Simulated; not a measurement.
# Calculations on Si16O

Part 1: Relaxation

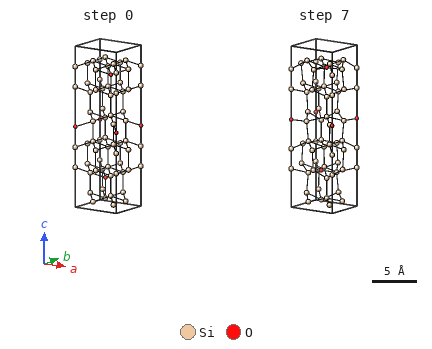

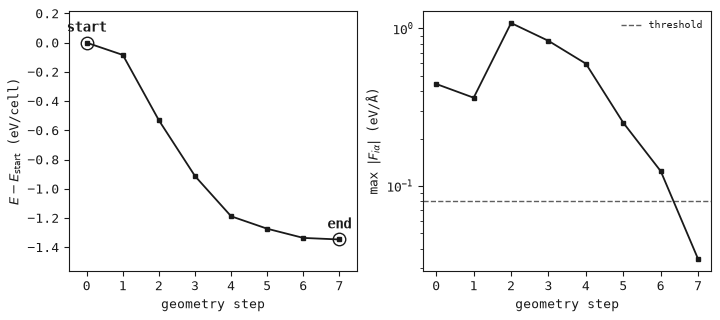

First and last geometry of a relaxation of a defect cell of composition Si16O, with the history of the run. Style: ball-and-stick. Shown: the conventional cell (3 times the calculation's cell) (origin shifted), slightly off an axis. Lengths and directions refer to the drawn axes.

It is an interstitial O in diamond Si. The run prepares the start of a later molecular dynamics calculation, from a guessed geometry.

The calculation used DFT PBEsol, scalar-relativistic, plane waves, PAW.

Input
```yaml
crystal:
  lattice:
    - [0.0, 5.43, 5.43]
    - [5.43, 0.0, 5.43]
    - [5.43, 5.43, 0.0]
  atoms:
    - { symbol: Si, position: [0.0, 0.0, 0.0] }
    - { symbol: Si, position: [0.125, 0.125, 0.125] }
    - { symbol: Si, position: [0.0, 0.0, 0.5] }
    - { symbol: Si, position: [0.125, 0.125, 0.625] }
    - { symbol: Si, position: [0.0, 0.5, 0.0] }
    - { symbol: Si, position: [0.125, 0.625, 0.125] }
    - { symbol: Si, position: [0.0, 0.5, 0.5] }
    - { symbol: Si, position: [0.125, 0.625, 0.625] }
    - { symbol: Si, position: [0.5, 0.0, 0.0] }
    - { symbol: Si, position: [0.625, 0.125, 0.125] }
    - { symbol: Si, position: [0.5, 0.0, 0.5] }
    - { symbol: Si, position: [0.625, 0.125, 0.625] }
    - { symbol: Si, position: [0.5, 0.5, 0.0] }
    - { symbol: Si, position: [0.625, 0.625, 0.125] }
    - { symbol: Si, position: [0.5, 0.5, 0.5] }
    - { symbol: Si, position: [0.625, 0.625, 0.625] }
    - { symbol: O, position: [0.8683977, 0.8729306, 0.3830994], spin: 1.0 }
magnetization:
  spin_polarized: true
basis:
  ecutwfc: 420.0
kpoints:
  mp_grid: { grid: [2, 2, 2] }
hamiltonian:
  xc: pbesol
scf:
  occupations: { method: fermi_dirac, width: 0.05 }
  lower_state_search: "off"
relax:
  f_tol: 0.08
  max_steps: 25
  adjacent_minimum: "off"
```

Launched with:
```bash
dft run input.yaml --threads 1 --pin off --max-ram 3072MiB --backend cpu --events-out ev --progress --plain --runs-dir out
```

### What do the curves and the structures tell?

It converged. Over 7 geometry steps the energy falls by 1.347 eV per cell of the calculation. Largest force component left free by the constraints: 0.44 eV/Å at the start, 0.034 eV/Å at the end. The atom that moves furthest is O17 (0.83 Å along +c). Largest moves by element: O 0.83 Å, Si 0.31 Å. The cell stays as it was. Among the contacts that change: Si1–O17 2.402 → 3.411 Å, Si3–O17 2.356 → 1.913 Å, Si7–O17 2.339 → 1.913 Å, Si11–O17 2.310 → 1.914 Å. Bond angles that change, for instance: Si3–Si8–Si7 109.5° → 87.8°, Si8–Si3–Si12 109.5° → 125.9°, Si5–Si8–Si15 109.5° → 122.6°. The program noted that the starting moments weren't kept. Cost: 2.3 min on 1 thread of Arm Neoverse V1, on a shared host, peak memory 0.69 GiB.

```tsv
step	E − E(0), meV/atom	largest force component, eV/Å
0	0.00	0.4445
1	-4.93	0.3636
2	-31.27	1.0833
3	-53.71	0.8346
4	-69.88	0.5978
5	-74.89	0.2520
6	-78.59	0.1243
7	-79.22	0.0344
```

Limits of the set-up: the k-point mesh may be coarse for a cell with partly filled bands; the periodic images lie only 7.7 Å apart, so the values are limited by the cell's size.

Part 2: Dynamics

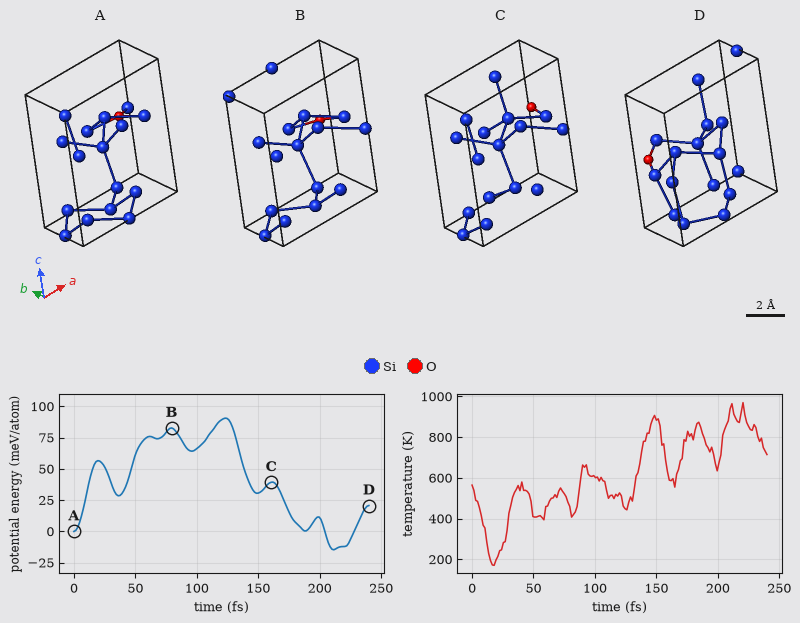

Molecular dynamics of Si with an interstitial O (17 atoms in the cell), 240 fs long. Frames (A at 0 fs, B at 80 fs, C at 160 fs, D at 240 fs) and the history of the run. Style: ball-and-stick. Shown: the reduced simulation cell, slightly off an axis. Atoms that leave the cell re-enter on the other side. Bonds to atoms that aren't drawn are left out. Lengths and directions refer to the drawn axes.

These are results of DFT PBEsol, scalar-relativistic, plane waves, PAW, not measurements. Settings: plane-wave cutoff 420 eV; k-point mesh 2 × 2 × 2; Fermi-Dirac smearing 0.05 eV; spin collinear; Langevin thermostat (NVT); set temperature 600 K; time step 1.5 fs; friction 0.01 per fs.

**What do the frames and curves show?**

In the second half of the run the atoms are, in the root-mean-square, this far from where they began (common drift taken out): O 1.04 Å, Si 0.30 Å. Against the typical shortest distance between atoms in the first frame, about 2.3 Å, the O atoms wander away from their sites and keep going, while the Si atoms only vibrate. Bond changes: one O–Si bond forms at about 123 fs; 2 O–Si bonds break between 136 fs and 220 fs; one Si–Si bond breaks at about 220 fs. The mean temperature in the second half is 752 K (standard deviation 132 K). The potential energy still changes at the end, so equilibrium isn't shown. The potential energy in the second half lies on average 23.4 meV per atom above the first frame.

Limits of the set-up: the periodic images lie only 7.7 Å apart, so the values are limited by the cell's size.

Cost: 19 min on 1 thread of Arm Neoverse V1, on a shared host, peak memory 0.7 GiB.

Part 3: Dynamics

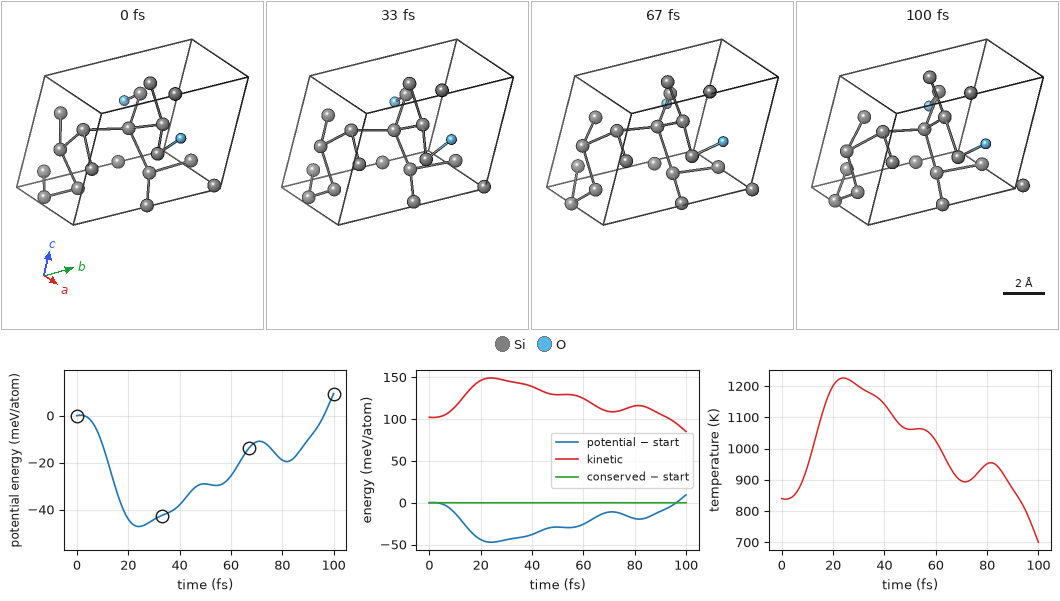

A Born-Oppenheimer molecular dynamics run of Si with an interstitial O (17 atoms in the cell), 100 fs long. It starts from the last geometry of an earlier run, with fresh velocities. Frames and the history of the run. A ball-and-stick model of the reduced simulation cell, seen slightly off an axis. Bonds to atoms that aren't drawn are left out. Lengths and directions refer to the drawn axes.

The calculation used DFT PBEsol, scalar-relativistic, plane waves, PAW. Set-up: plane-wave cutoff 420 eV; k-point mesh 2 × 2 × 2; Fermi-Dirac smearing 0.05 eV; spin collinear; Nosé-Hoover thermostat (NVT); set temperature 840 K; time step 1 fs; thermostat time 200.0 fs.

Question: What do the frames and curves show?

Answer: Root-mean-square distances from the starting positions over the second half, with the common drift of all atoms taken out: O 0.84 Å, Si 0.47 Å. The run lasts only 100 fs, too short to tell vibration from diffusion. The mean temperature in the second half is 928 K (standard deviation 92 K). The potential energy still changes at the end, so equilibrium isn't shown. The potential energy in the second half lies on average 15.6 meV per atom below the first frame. The conserved quantity stays between −0.042 and 0.017 meV per atom of its start. A straight-line fit has a slope that amounts to −0.0087 meV per atom over 100 fs (under 0.1 % of the mean kinetic energy), and the ripple about it is under 0.1 % of the kinetic energy's fluctuation. With a drift under 2 % and a ripple under 7 %, the integration is accurate.

Limits of the set-up: the periodic images lie only 7.7 Å apart, so the values are limited by the cell's size.

Cost: 28 min on 1 thread of Arm Neoverse V1, with other jobs on the host, peak memory 0.68 GiB.
